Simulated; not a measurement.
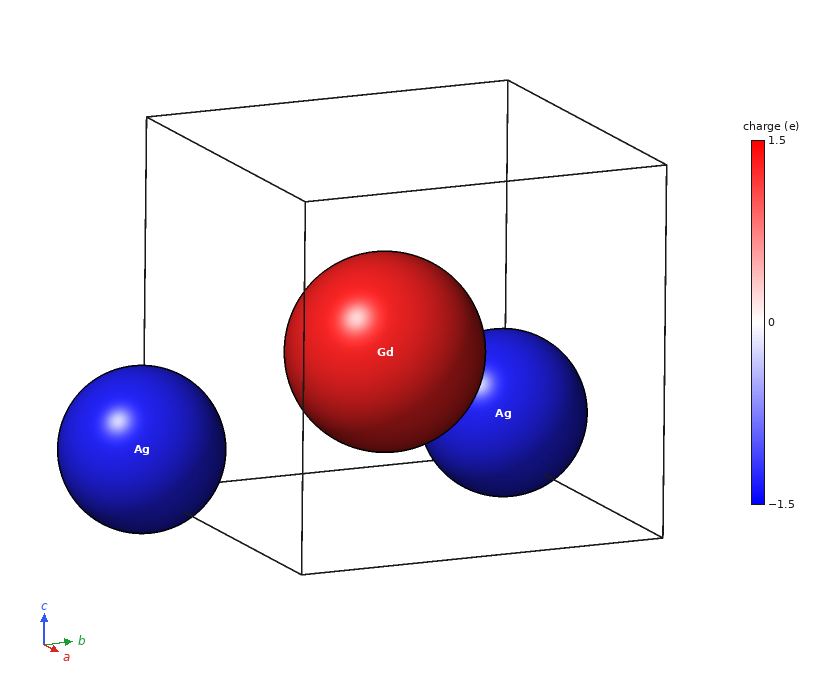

Shown here is a spheres-only view of the crystal, taken slightly off an axis. The parallelepiped is the simulation cell. The atoms of this GdAg cell are coloured by their Bader charge.

Setup: unnamed code, DFT, PAW plane waves, r2SCAN; a basis cut at 500 eV, a 5×5×5 grid in reciprocal space, Gaussian smearing of 0.16 eV, collinear spins. The state is ferromagnetic. The pressure of the cell is 12 GPa.

> Which element is the most positive, and which the most negative?

Most positive: Gd; most negative: Ag. Charges: about Gd +1.3 e; Ag -1.3 e.

The picture shows a generated cell, made by substituting some atoms of a known structure, with the atoms shaken; the geometry isn't optimised. The program was used for an electronic-structure calculation on it.

At this level of theory the cell isn't at rest (compressed, at 12 GPa and force components up to 2.5 eV/Å), so its distances can differ from those at equilibrium, the more so the softer the solid, and its magnetic state may change on relaxation.

The run behind this (2 atoms in its input) took 83 s of wall time on one thread (processor not recorded). The program was a development build.
